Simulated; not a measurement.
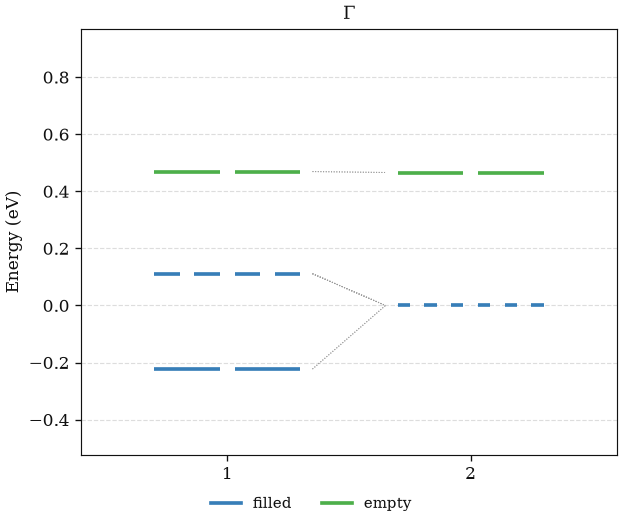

Levels at Γ, each bar one state with spin counted. Zero is the valence top without spin-orbit coupling, and the two sets are aligned on the mean of the six top valence states at Γ.

System: zincblende GaAs, space group F-43m (No. 216), 2 atoms in the primitive cell, relaxed with r2SCAN; cubic a = 5.666 Å. Run without spin-orbit coupling: PBE, built-in PAW set, 8×8×8 k mesh, 420 eV cutoff, Fermi-Dirac smearing of 0.02 eV. Run with it: PBE, built-in PAW set, 8×8×8 k mesh, 420 eV cutoff, Fermi-Dirac smearing of 0.02 eV. Neither carries moments.

**Which column includes spin-orbit coupling?**

Column 1: it splits levels that are degenerate in column 2.

**How does spin-orbit coupling split the valence top at Γ?**

The threefold valence top at Γ (six states with spin) splits into a fourfold level on top and a twofold one 0.33 eV below it, the split-off level.

**What happens to the direct gaps?**

The vertical gap goes from 0.47 to 0.36 eV at Γ. A third of the splitting is 0.11 eV, which accounts for the change at Γ: the fourfold level rises by about that much.

**And the smallest gap over all k points computed?**

It narrows from 0.47 eV (valence top at Γ, conduction bottom at Γ) to 0.36 eV.

LDA, GGA and most meta-GGA functionals understate gaps.

Time and hardware: of two timed runs behind this (inputs of 2 atoms), the shorter took 1.5 s of wall time and the longer 7.7 s, on 2 to 4 threads of Arm Neoverse V1. Of these: PBE band structure, 1.5 s on 4 threads. Launch command of the longer: `dft run input.yaml --threads 2 --pin off --max-ram 2211MiB --backend cpu --events-out ev --progress --plain --runs-dir out`. The hosts were shared, and the program was a development build.
